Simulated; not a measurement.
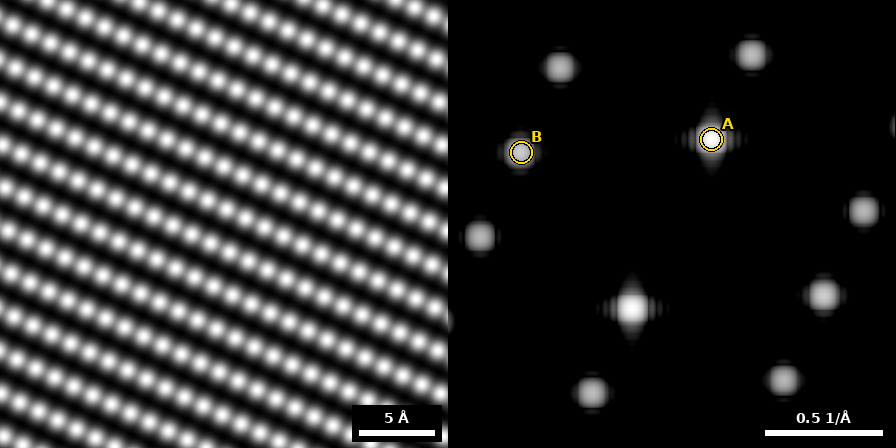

Z-contrast image of a crystal. Simulation: incoherent imaging, intensity Z^1.8 per atom, probe width 0.93 Å, thin sample. The display is stretched by a gamma of 0.65; percentages refer to the linear signal.

The right panel is the modulus of the image's Fourier transform on a logarithmic scale.

**Which lattice spacings do the marked spots stand for, and what angle do A and B enclose?**

A: 2.5 Å, B: 1.4 Å; A and B enclose about 90°.

The crystal is W (P6_3/mmc, No. 194) along [210]; the spots are (0 0 -2) and (-1 2 0). Model: the input geometry of an electronic-structure calculation (not necessarily at equilibrium); the starting structure was generated, so it need not be a known form of this composition.

Time and hardware: the run behind this (2 atoms in its input) took 3.4 s of wall time on 2 threads (processor not recorded). The program was a development build.
